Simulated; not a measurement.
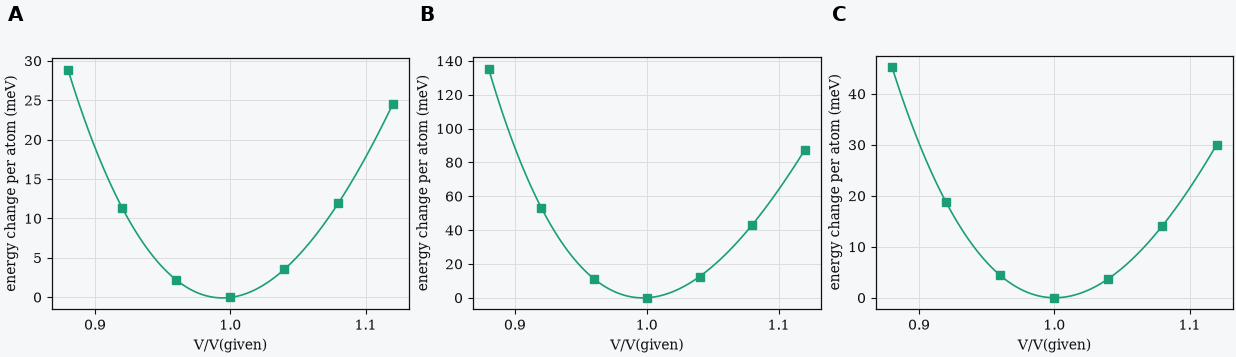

Each panel shows the energy change per atom against V/V(given) for one of these solids: Mg, P6_3/mmc (No. 194), 23.6 Å³/atom; Pd, Fm-3m (No. 225), 15.7 Å³/atom; Sr, Im-3m (No. 229), 57.1 Å³/atom.

Method: plane-wave DFT, scalar-relativistic PAW made under PBE with cores redone for the functional, no dispersion; the given relaxed cell is scaled uniformly, energy at zero smearing counts from the unscaled cell, pressure at the given Fermi-Dirac smearing is positive in compression. Level: revPBE, no spin polarisation.

> Which panel belongs to which solid?

A is Sr (energy change per atom from 0.00 meV to 28.88 meV, V0 56.74 Å³/atom, B0 10.4 GPa); B is Pd (energy change per atom from 0 meV to 135 meV, V0 15.64 Å³/atom, B0 153 GPa); C is Mg (energy change per atom from 0.00 meV to 45.25 meV, V0 23.56 Å³/atom, B0 34.4 GPa).

Timing: 21 timed runs behind this (revPBE equation of state) took 0.57 to 2.7 s of wall time each (median 1.7 s), on 2 to 4 threads (processor not recorded). The program was a development build.
